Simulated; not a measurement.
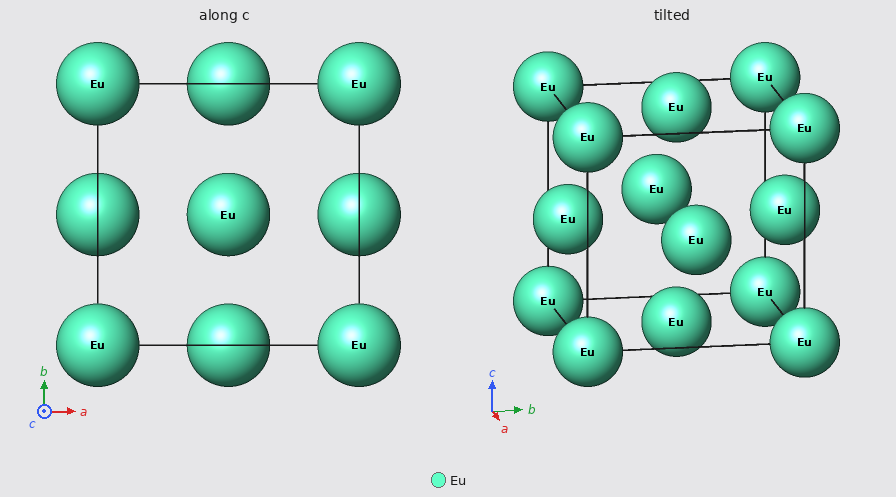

Structure drawing (spheres-only), viewed along the c axis and slightly off an axis. The conventional unit cell is outlined; an atom on or near a face, edge or corner is repeated at each equivalent position.

Eu, space group Fm-3m (No. 225), a = 5.91 Å, b = 5.91 Å, c = 5.91 Å, α = 90.00°, β = 90.00°, γ = 90.00°.

Electronic-structure method: unnamed code, DFT HSE06, scalar-relativistic, plane waves, PAW. Parameters: an energy cutoff of 600 eV, k-points about 0.31 Å⁻¹ apart, Gaussian smearing of 0.05 eV, collinear spins. The state is ferromagnetic, in a cell of 1 atoms.

Does it come out as a metal, or with a gap?

Answer. No gap: in this calculation bands cross the Fermi level.

What is the computed pressure?

Answer. The computed pressure is 0.2 GPa (compressed: it would expand).

Provenance: a structure type filled with this element by a generator (whether the element takes this form wasn't checked). The cell was then set to another volume. It was the input of a calculation with the program.

Run time: the HSE06 single point behind this took 48 s (wall time) on 4 threads (processor not recorded). The program was a development build.
